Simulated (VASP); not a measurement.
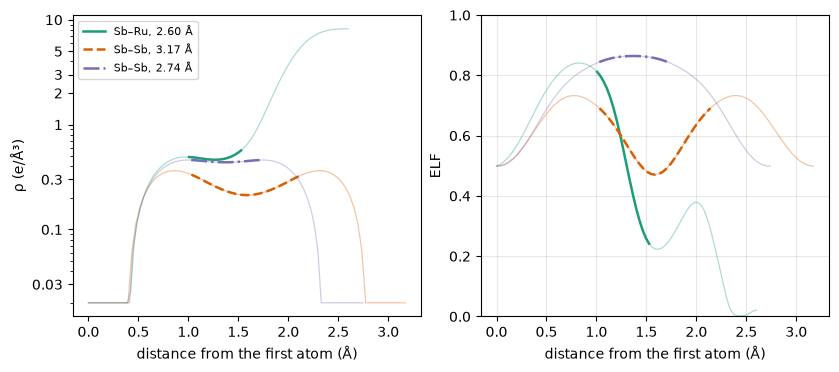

Sb2Ru. Valence charge density (pseudo) and ELF along straight lines between neighbouring atoms. Thin, pale parts lie inside the atomic spheres.

Space group Pnnm; a generated structure, not necessarily the stable one; not relaxed (largest force 0.8 eV/Å); computed pressure about 10 GPa in this cell.

Theory: Kohn-Sham DFT of a periodic cell, PBE, VASP PAW PBE potentials, recommended (VASP 6.6.1).

The density is the valence pseudo-density of a PAW calculation; it isn't the true density close to the nuclei.

Compare the contacts.

Sb–Ru (2.60 Å): the density is about 0.46 e/Å³ at the midpoint; the ELF is about 0.50 at the midpoint.
Sb–Sb (3.17 Å): ρ at the midpoint is about 0.21 e/Å³; the ELF is about 0.45 at the midpoint.
Sb–Sb (2.74 Å): ρ at the midpoint is about 0.44 e/Å³; the ELF peaks at about 0.85 between the atoms.

The PBE single point behind this (6 atoms in its input) took 48 s on one MPI rank of Intel Xeon Platinum 8488C (Sapphire Rapids). The command was `mpirun -np 1 vasp_std > vasp.out`. The host was shared, so the time is rough.
